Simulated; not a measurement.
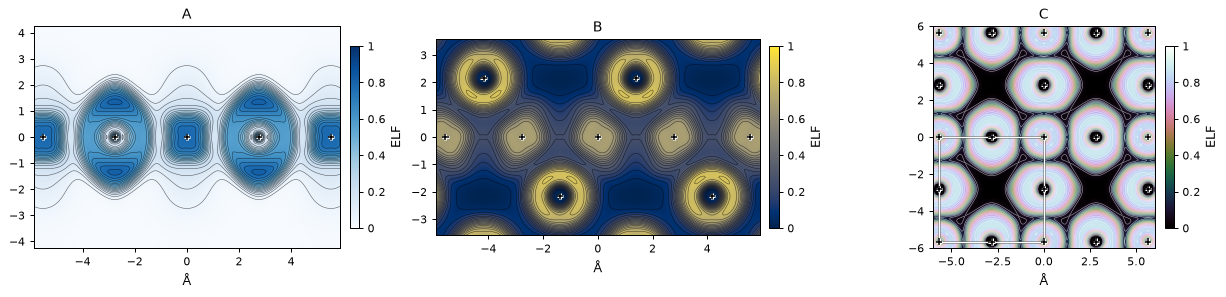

The ELF of 3 systems, each on a plane through atoms (crosses mark nuclei in the plane).

Method: DFT PBE, scalar-relativistic, plane waves, PAW.

System 1: PtS, the (110) plane of the calculation cell. Space group P6₃/mmc; started from the NiAs prototype, which need not be the ambient phase; the program warned that a starting moment wasn't kept; spin-polarised, but the moments vanished.

```xyz
8
Lattice="3.7389 0.0000 0.0000 -1.8695 3.2380 0.0000 0.0000 0.0000 11.1420" Properties=species:S:1:pos:R:3 pbc="T T T"
Pt    0.0000    0.0000    0.0000
Pt    0.0000    0.0000    2.7855
S     0.0000    2.1587    1.3927
S     1.8695    1.0793    4.1782
Pt    0.0000    0.0000    5.5710
Pt    0.0000    0.0000    8.3565
S     0.0000    2.1587    6.9637
S     1.8695    1.0793    9.7492
```

System 2: GdBr₃, the (001) plane of the cell of the magnetic structure. Space group Pm-3m; started from the ReO3 prototype, which need not be the ambient phase; spin-polarised.

```xyz
8
Lattice="5.6531 0.0000 0.0000 0.0000 5.6531 0.0000 0.0000 0.0000 11.3062" Properties=species:S:1:pos:R:3 pbc="T T T"
Gd    0.0000    0.0000    0.0000
Br    2.8265    0.0000    0.0000
Br    0.0000    0.0000    2.8265
Br    0.0000    2.8265    0.0000
Gd    0.0000    0.0000    5.6531
Br    2.8265    0.0000    5.6531
Br    0.0000    0.0000    8.4796
Br    0.0000    2.8265    5.6531
```

System 3: RhI₃, the (110) plane of the conventional cell. Space group Pm-3m; started from the ReO3 prototype, which need not be the ambient phase; changed on purpose from its base cell (volume × 1.040); computed without spin polarisation.

```
CELL_PARAMETERS angstrom
5.52431 0.00000 0.00000
0.00000 5.52431 0.00000
0.00000 0.00000 5.52431
ATOMIC_POSITIONS crystal
Rh 0.00000 0.00000 0.00000
I 0.50000 0.00000 0.00000
I 0.00000 0.00000 0.50000
I 0.00000 0.50000 0.00000
```

**Which map belongs to which system?**

Panel A is system 3, RhI₃: the plane holds Rh and I. Rh–I (2.76 Å): the ELF is about 0.40 at the midpoint. Panel B is system 1, PtS: the plane holds Pt and S. Pt–S (2.57 Å): the ELF peaks at about 0.85 in the valence shell of S, 0.8 Å from its nucleus, and drops to about 0.25 between the two atoms. Panel C is system 2, GdBr₃: the plane holds Gd and Br. Gd–Br (2.83 Å): the ELF is about 0.25 at the midpoint; no shared electron pair shows on this line.

Run times: 3 timed runs behind this (PBE single point; inputs of 4 to 8 atoms) needed 4.7 to 26 s of wall time each, on 2 threads of AMD EPYC 9R45 (Zen 5) or Arm Neoverse V2. Launch command: `dft run input.yaml --threads 2 --pin off --max-ram 2662MiB --backend cpu --events-out ev --progress --plain --runs-dir out`. The hosts were shared with other jobs. The program was a development build.
